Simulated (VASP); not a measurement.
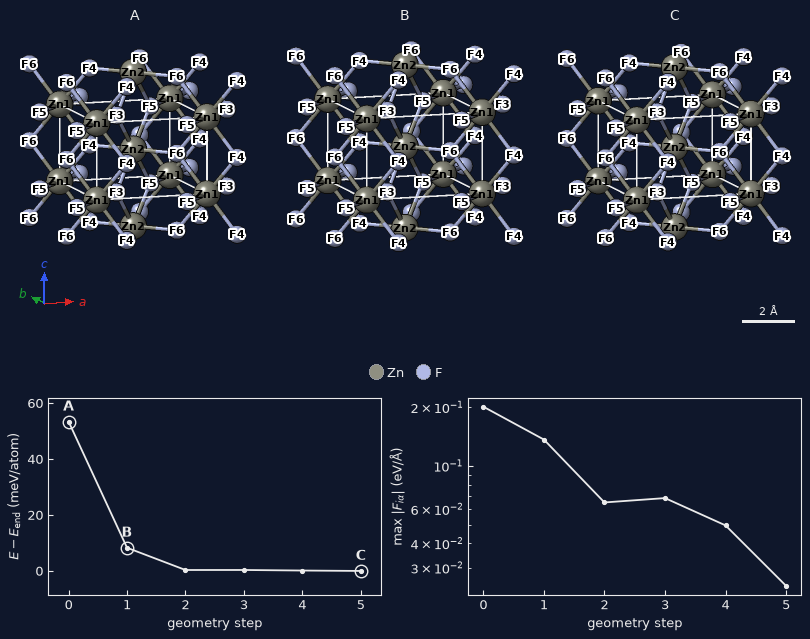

Frames of a relaxation of solid ZnF2 (a generated structure, set up in Pnnm), marked on the history of the run. Style: ball-and-stick. Shown: the cell of the calculation, slightly off an axis.

The run lets cell and atoms move.

Method: Kohn-Sham DFT of a periodic cell, PBEsol, VASP PAW PBE potentials, recommended (VASP 6.6.1).

Input
```
ALGO     = Normal         # electronic algorithm
EDIFF    = 1E-6           # SCF threshold, eV
EDIFFG   = -0.05          # ionic threshold
ENCUT    = 600            # plane-wave cutoff, eV
GGA      = PS             # functional
IBRION   = 2              # ionic algorithm
ISIF     = 3              # what is computed and relaxed
ISMEAR   = 0              # smearing method
LASPH    = True           # aspherical terms in the spheres
LCHARG   = False          # write CHGCAR
LREAL    = False          # projectors in reciprocal space
LWAVE    = False          # write WAVECAR
NELM     = 100            # most SCF steps
NSW      = 100            # ionic steps
PREC     = Accurate       # precision mode
SIGMA    = 0.1            # smearing width, eV
```

Command:
```bash
cat potpaw_PBE.64/Zn/POTCAR potpaw_PBE.64/F/POTCAR > POTCAR
mpirun -np 1 vasp_std > vasp.out
```

What happens along the run?

Answer. The energy falls by 53.4 meV per atom in 5 geometry steps. Largest force component: 0.2 eV/Å at the start, 0.024 eV/Å at the end. The pressure goes from 16.08 to −0.22 GPa. No atom moves by more than 0.005 Å relative to the cell. The volume changes by +11.5 %, with a 4.505 → 4.667 Å (+3.6 %), b 4.595 → 4.761 Å (+3.6 %), c 3.026 → 3.142 Å (+3.8 %). Some distances before and after: Zn1–F4 1.973 → 2.047 Å, Zn1–F3 1.958 → 2.029 Å. The space group stays Pnnm (No. 58). The volume changes by over a tenth within one run on a fixed set of plane waves, so the end point should be relaxed again from the new cell. It ran on 1 thread of Intel(R) Xeon(R) Platinum 8375C CPU @ 2.90GHz (Ice Lake) (shared host). From step 0 to 1: volume +15.9 %, energy −45.1 meV per atom. From step 1 to 5: volume −3.9 %, energy −8.3 meV per atom.

| step | E − E(0), meV/atom | largest force component, eV/Å | pressure, GPa | volume, Å³/atom |
| --- | --- | --- | --- | --- |
| 0 | 0.00 | 0.2017 | 16.08 | 10.440 |
| 1 | -45.09 | 0.1367 | -4.57 | 12.104 |
| 2 | -53.05 | 0.0650 | 0.21 | 11.584 |
| 3 | -53.05 | 0.0684 | -0.08 | 11.608 |
| 4 | -53.24 | 0.0495 | -0.16 | 11.619 |
| 5 | -53.39 | 0.0242 | -0.22 | 11.636 |

The PBEsol cell relaxation behind this (6 atoms in its input) needed 2.5 min on one MPI rank of Intel Xeon Platinum 8375C (Ice Lake). The machine was shared with other jobs.
